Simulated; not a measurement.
# What a change does: single-point calculation on LaSb2Au

System: LaSb2Au (P4/nmm, 8 atoms in the cell).
Method of the first run: DFT, PBE, plane waves, PAW, Ueff = 3 eV on Au d, spin-polarised.

The structure is a generated one, with these elements put on the sites of a known structure type; it need not be a known phase. Text and figures count atoms from 1; the logs count them from 0 in places.

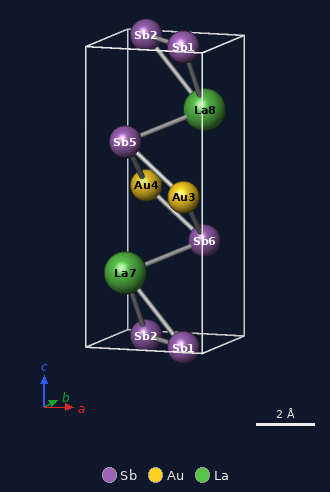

Figure 1. The input geometry (ball-and-stick view of the cell of the calculation, seen slightly off an axis; atoms are numbered from 1 in the order of the input).

## The input, the first run
```yaml
crystal:
  lattice:
    - [4.3401, 0.0, 0.0]
    - [0.0, 4.3401, 0.0]
    - [0.0, 0.0, 10.663035]
  atoms:
    - { symbol: Sb, position: [0.75, 0.25, 0.0], spin: 0.2 }
    - { symbol: Sb, position: [0.25, 0.75, 0.0], spin: 0.2 }
    - { symbol: Au, position: [0.75, 0.25, 0.5], spin: 0.2 }
    - { symbol: Au, position: [0.25, 0.75, 0.5], spin: 0.2 }
    - { symbol: Sb, position: [0.25, 0.25, 0.67363], spin: 0.2 }
    - { symbol: Sb, position: [0.75, 0.75, 0.32637], spin: 0.2 }
    - { symbol: La, position: [0.25, 0.25, 0.23788], spin: 0.2 }
    - { symbol: La, position: [0.75, 0.75, 0.76212], spin: 0.2 }
  symmetry: { tolerance: 0.0003 }
kpoints:
  mp_grid: { grid: [4, 4, 2], shift: [0, 0, 0] }
magnetization:
  spin_polarized: true
scf:
  occupations: { method: methfessel_paxton, width: 0.0598 }
  mixing: { preconditioner: kerker_dos }
hamiltonian:
  pseudopotentials: { kind: paw }
  xc: pbe
  hubbard: { sites: [{ species: Au, l: d, u_eff: 3.0 }], double_counting: fll }
basis:
  ecutwfc: 420
output:
  forces: true
  stress: true
  eigenvalues: true
  write_density: true
  write_potential: true
  elf: true
  volumetric_format: npy
```

Command:
```bash
dft run input.yaml --threads 1 --pin off --max-ram 2560MiB --backend cpu --events-out ev --progress --plain --runs-dir out
```

Hardware: 1 thread of Intel Xeon @ 2.50GHz (Skylake/Cascade Lake), 64 GiB of memory available, shared host.

## Output, shortened to warnings, some set-up lines, iterations and results (the first run)
```
WARN: the starting moments were not kept: the SCF closed with an absolute magnetisation of 2.6e-5 μB, where they sum to 1.6 μB in size (8 sites). That is at most 0.1 of that sum. Measured as dr2_m measures the in/out step, that magnetisation stands 1.3e-11 eV from none, at or under the dr2_threshold of 1.0e-7 eV: it is no larger than a step whose dr2_m would equal this threshold. The system may …
Basis set: ecut = 420 eV, 3891 PW (Γ), exchange–correlation on 60×60×144 points (8 copies of the dense FFT grid, shifted against one another)
Symmetry: 16 space group operations
k-points: 12 of 32
Initial density: superposition of atomic densities (chi_scale 0.1, normalization cell, long waves kept whole (reshape's long-wave potential 1.52 eV rms))
[...]
SCF iter   1: F=—  HF=-64883.057015 eV  |F-HF|=—  |Δ(HF+E_count)|=         —  Δρ=4.08e-1 (↑4.08e-1 ↓3.66e-1)  dr2=4.36e3  dr2_m=1.20e0  M=2.006 μB ∫|m|=2.009 μB  β_m=0.30  …
SCF iter   2: F=—  HF=-64799.282591 eV  |F-HF|=—  |Δ(HF+E_count)|=    8.38e1  Δρ=1.90e-1 (↑1.84e-1 ↓1.90e-1)  dr2=2.19e3  dr2_m=3.83e-2  M=1.760 μB ∫|m|=1.760 μB  β_m=0.30  …
SCF iter   3: F=—  HF=-64750.428521 eV  |F-HF|=—  |Δ(HF+E_count)|=    4.89e1  Δρ=7.81e-2 (↑7.25e-2 ↓7.81e-2)  dr2=5.35e2  dr2_m=9.41e-2  M=1.022 μB ∫|m|=1.022 μB  β_m=0.30  …
SCF iter   4: F=—  HF=-64744.871357 eV  |F-HF|=—  |Δ(HF+E_count)|=    5.56e0  Δρ=4.04e-2 (↑4.04e-2 ↓3.90e-2)  dr2=1.10e2  dr2_m=3.34e-2  M=0.732 μB ∫|m|=0.732 μB  β_m=0.30  …
SCF iter   5: F=—  HF=-64746.367444 eV  |F-HF|=—  |Δ(HF+E_count)|=    1.50e0  Δρ=2.87e-2 (↑2.68e-2 ↓2.87e-2)  dr2=5.23e1  dr2_m=2.48e-2  M=0.334 μB ∫|m|=0.334 μB  β_m=0.30  …
[... 12 lines ...]
SCF iter  18: F=—  HF=-64742.029330 eV  |F-HF|=—  |Δ(HF+E_count)|=   1.51e-7  S|Δr|=    0.00e0  Δρ=7.48e-6 (↑7.48e-6 ↓7.03e-6)  dr2=3.35e-6  dr2_m=1.91e-9  M=-0.000 μB …
SCF iter  19: F=—  HF=-64742.029329 eV  |F-HF|=—  |Δ(HF+E_count)|=   4.34e-7  S|Δr|=    0.00e0  Δρ=2.77e-6 (↑2.77e-6 ↓2.55e-6)  dr2=3.90e-8  dr2_m=1.21e-9  M=-0.000 μB …
SCF iter  20: F=—  HF=-64742.029329 eV  |F-HF|=—  |Δ(HF+E_count)|=   7.36e-9  S|Δr|=    0.00e0  Δρ=7.04e-7 (↑6.64e-7 ↓7.04e-7)  dr2=6.99e-9  dr2_m=2.39e-10  M=-0.000 μB …
SCF iter  21: F=-64742.029329 eV  HF=-64742.029329 eV  |F-HF|=1.89e-10  |Δ(HF+E_count)|=  1.75e-10  S|Δr|=    0.00e0  Δρ=2.61e-7 (↑2.36e-7 ↓2.61e-7)  dr2=1.11e-10  …
SCF 1 converged in 21 iterations: F = -64742.029329 eV  dr2 = 1.11e-10
WARN: the starting moments were not kept: the SCF closed with an absolute magnetisation of 2.6e-5 μB, where they sum to 1.6 μB in size (8 sites). That is at most 0.1 of that sum. Measured as dr2_m measures the in/out step, that magnetisation stands 1.3e-11 eV from none, at or under the …
this state was not tested for a lower state beside it, because cold or Methfessel-Paxton smearing, or corrected tetrahedra, fill the levels in a way that the test cannot read (fill_not_monotonic; see scf.lower_state_search)
SCF converged after 21 iterations
Magnetization: -0.0000 μB (60.0000 up, 60.0000 down)
Absolute magnetization: 0.0000 μB (∫|ρ↑−ρ↓|, with the PAW one-centre terms)
Spin contamination: 0.0000 ħ² per cell (⟨S²⟩ above its minimum at these occupations)
Per-site moments (μB) at R_I (Å): [(-1.7779431385691152e-6, 1.2659270831739406), (-1.7779431384414405e-6, 1.2659270831739406), (-5.174225188863132e-7, 1.1766654337724112), (-5.174225188944569e-7, 1.1766654337724112), (-1.6919387476245863e-6, 1.1766654337724112), (-1.6919387477887767e-6, …
Free energy (F): -64742.029329 eV
Harris-Foulkes:  -64742.029329 eV  (|F-HF|=1.89e-10)
[...]
```

The input of the second run differs as follows (lines with − go, lines with + come):
```diff
-  symmetry: { tolerance: 0.0003 }
+  symmetry: { detect: false }
-  mixing: { preconditioner: kerker_dos }
-  hubbard: { sites: [{ species: Au, l: d, u_eff: 3.0 }], double_counting: fll }
-  write_density: true
-  write_potential: true
-  elf: true
-  volumetric_format: npy
```

Predict how the results change.

The total energies belong to different models, so their difference says nothing on which is more stable or more accurate. The pressure goes from 5.33 to 4.68 GPa. The largest force goes from 0.233 to 0.348 eV/Å. The SCF takes 22 iterations against 21. The irreducible k-points go from 12 to 20. On the same kind of shared host the second run took about 1.6 times as long.

## Output, shortened to warnings, some set-up lines, iterations and results (the second run)
```
WARN: the starting moments were not kept: the SCF closed with an absolute magnetisation of 5.6e-7 μB, where they sum to 1.6 μB in size (8 sites). That is at most 0.1 of that sum. Measured as dr2_m measures the in/out step, that magnetisation stands 7.9e-15 eV from none, at or under the dr2_threshold of 1.0e-7 eV: it is no larger than a step whose dr2_m would equal this threshold. The system may …
Basis set: ecut = 420 eV, 3891 PW (Γ), exchange–correlation on 60×60×144 points (8 copies of the dense FFT grid, shifted against one another)
Symmetry: 1 space group operations
k-points: 20 of 32 (time reversal used)
Initial density: superposition of atomic densities (chi_scale 0.1, normalization cell, long waves 52 % of neutral atoms (reshape's long-wave potential 1.52 eV rms, cloud 3.43 Å wide))
[...]
SCF iter   1: F=—  HF=-64878.443457 eV  |F-HF|=—  |Δ(HF+E_count)|=         —  Δρ=4.15e-1 (↑4.15e-1 ↓3.83e-1)  dr2=4.16e3  dr2_m=6.63e-1  M=1.512 μB ∫|m|=1.519 μB  β_m=0.30  …
SCF iter   2: F=—  HF=-64777.864369 eV  |F-HF|=—  |Δ(HF+E_count)|=    1.01e2  Δρ=9.92e-2 (↑9.92e-2 ↓8.19e-2)  dr2=1.00e2  dr2_m=1.87e-1  M=0.447 μB ∫|m|=0.461 μB  β_m=0.28  …
SCF iter   3: F=—  HF=-64766.275404 eV  |F-HF|=—  |Δ(HF+E_count)|=    1.16e1  Δρ=7.68e-2 (↑7.68e-2 ↓6.33e-2)  dr2=6.97e1  dr2_m=1.08e-1  M=0.361 μB ∫|m|=0.363 μB  β_m=0.46  …
SCF iter   4: F=—  HF=-64744.771691 eV  |F-HF|=—  |Δ(HF+E_count)|=    2.15e1  Δρ=1.55e-2 (↑1.55e-2 ↓1.37e-2)  dr2=1.99e1  dr2_m=3.50e-3  M=0.181 μB ∫|m|=0.181 μB  β_m=0.67  …
SCF iter   5: F=—  HF=-64753.965468 eV  |F-HF|=—  |Δ(HF+E_count)|=    9.19e0  Δρ=2.12e-1 (↑1.68e-1 ↓2.12e-1)  dr2=4.52e2  dr2_m=9.50e-1  M=-1.397 μB ∫|m|=1.412 μB  β_m=0.70  …
[... 13 lines ...]
SCF iter  19: F=—  HF=-64742.827662 eV  |F-HF|=—  |Δ(HF+E_count)|=   6.24e-7  S|Δr|=    0.00e0  Δρ=8.30e-6 (↑8.25e-6 ↓8.30e-6)  dr2=1.33e-6  dr2_m=1.87e-11  M=-0.000 μB …
SCF iter  20: F=—  HF=-64742.827661 eV  |F-HF|=—  |Δ(HF+E_count)|=   1.89e-7  S|Δr|=    0.00e0  Δρ=3.62e-6 (↑3.62e-6 ↓3.61e-6)  dr2=4.11e-7  dr2_m=3.46e-12  M=-0.000 μB …
SCF iter  21: F=—  HF=-64742.827661 eV  |F-HF|=—  |Δ(HF+E_count)|=   4.84e-8  S|Δr|=    0.00e0  Δρ=2.00e-6 (↑1.98e-6 ↓2.00e-6)  dr2=1.13e-7  dr2_m=4.33e-12  M=0.000 μB …
SCF iter  22: F=-64742.827661 eV  HF=-64742.827661 eV  |F-HF|=1.43e-8  |Δ(HF+E_count)|=   2.17e-8  S|Δr|=    0.00e0  Δρ=4.72e-7 (↑4.72e-7 ↓4.68e-7)  dr2=1.63e-8  …
SCF 1 converged in 22 iterations: F = -64742.827661 eV  dr2 = 1.63e-8
WARN: the starting moments were not kept: the SCF closed with an absolute magnetisation of 5.6e-7 μB, where they sum to 1.6 μB in size (8 sites). That is at most 0.1 of that sum. Measured as dr2_m measures the in/out step, that magnetisation stands 7.9e-15 eV from none, at or under the …
this state was not tested for a lower state beside it, because cold or Methfessel-Paxton smearing, or corrected tetrahedra, fill the levels in a way that the test cannot read (fill_not_monotonic; see scf.lower_state_search)
SCF converged after 22 iterations
Magnetization: 0.0000 μB (60.0000 up, 60.0000 down)
Absolute magnetization: 0.0000 μB (∫|ρ↑−ρ↓|, with the PAW one-centre terms)
Spin contamination: 0.0000 ħ² per cell (⟨S²⟩ above its minimum at these occupations)
Per-site moments (μB) at R_I (Å): [(-2.4219623573092956e-8, 1.2659270831739406), (8.073102380285118e-9, 1.2659270831739406), (1.527783272727607e-9, 1.1766654337724112), (-4.748031020984727e-9, 1.1766654337724112), (-5.743309394522969e-9, 1.1766654337724112), (-4.588400931421429e-9, …
Free energy (F): -64742.827661 eV
Harris-Foulkes:  -64742.827661 eV  (|F-HF|=1.43e-8)
[...]
```

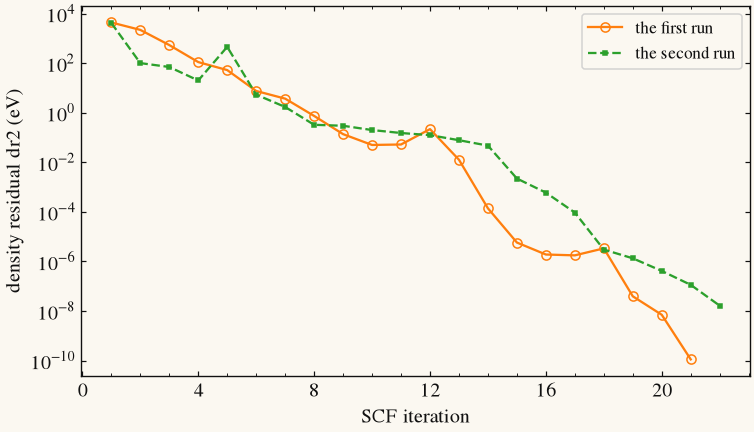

Figure 2. Convergence of the two runs: density residual dr2 against the SCF iteration. The first run takes 21 iterations in all, and the second run takes 22.

## The two runs side by side

```tsv
quantity	the first run	the second run
outcome	converged	converged
free energy per atom (eV)	−8092.7537	−8092.8535
net moment of the cell (μB)	0.00	0.00
absolute moment of the cell (μB)	0.00	0.00
pressure (GPa)	5.33	4.68
largest force (eV/Å)	0.233	0.348
SCF iterations	21	22
irreducible k-points	12	20
plane waves at Γ	3891	3891
wall time (shared host)	77 s	2 min
```

For both runs: Warnings: starting moments were lost or changed; no lower state was ruled out. Spin–orbit coupling is left out, which matters for Au. For the first run: The cell is under a pressure of 5.3 GPa at this level, so it is not at its volume of zero pressure.
